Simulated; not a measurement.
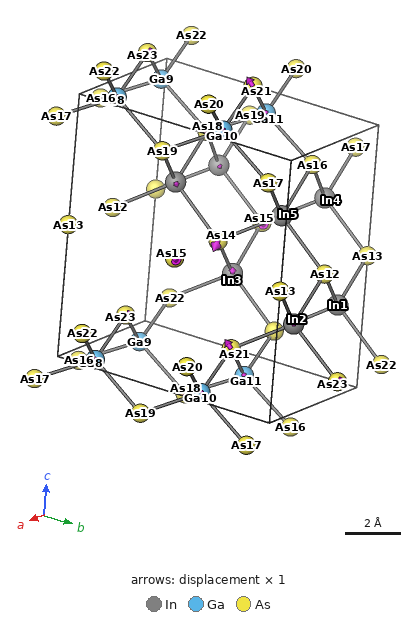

This is a relaxation of a crystal of In₇Ga₄As₁₂ (a generated structure, set up in P1) (coarse preliminary run). The starting structure is drawn; purple arrows show the displacements (the part carried along by the change of the cell is left out), at their true length.

Style: ball-and-stick. Shown: the cell of the calculation (origin shifted), slightly off an axis.

Case: 1 of 8 In atoms taken out at random.

All numbers below come from an electronic-structure code, DFT PBE, scalar-relativistic, plane waves, PAW. Settings: plane-wave cutoff 420 eV; k-point mesh 2 × 2 × 2; occupations gaussian; smearing width 0.1 eV; mesh shifted by (0.5, 0.5, 0.5); no spin polarisation; cell and atoms relaxed; force threshold 0.04 eV/Å; at most 50 steps.

Question: Which element moves most?

Answer: Arsenic: up to 0.56 Å, against 0.27 Å for indium.

Question: Describe the change and its energy.

Answer: An As atom moves most relative to the cell: 0.56 Å along [1 0 −1]. By element the largest moves are As 0.56 Å, In 0.27 Å, Ga 0.14 Å. Cell: a 8.527 → 8.347 Å (−2.1 %), b 8.527 → 8.346 Å (−2.1 %), c 9.588 → 9.330 Å (−2.7 %), α 102.8° → 102.5°, β 102.8° → 102.7°, γ 90.0° → 89.7°. Volume −6.5 %. Near-neighbour distances that change, for instance: As–Ga 2.575 → 2.503 Å, As–In 2.712 → 2.640 Å, As–In 2.608 → 2.677 Å, As–In 2.633 → 2.688 Å. Bond angles that change, for instance: As–In–As 106.6° → 137.4°, As–In–As 106.9° → 126.5°, In–As–In 111.5° → 94.0°. The space group stays P1 (No. 1). After 5 accepted moves (6 points after the start) the energy has fallen by 0.654 eV per cell of the calculation. The largest force component goes from 0.56 to 0.038 eV/Å. Pressure: −0.70 GPa at the start and −0.02 GPa at the end. At 1 point the geometry stayed and the basis and grid were re-selected for the new cell (energy shift of 7.9 meV per cell of the calculation at most each time). Cost: 99 s on 4 threads of Intel(R) Xeon(R) 6975P-C (Granite Rapids), on a shared host, peak memory 2.6 GiB.
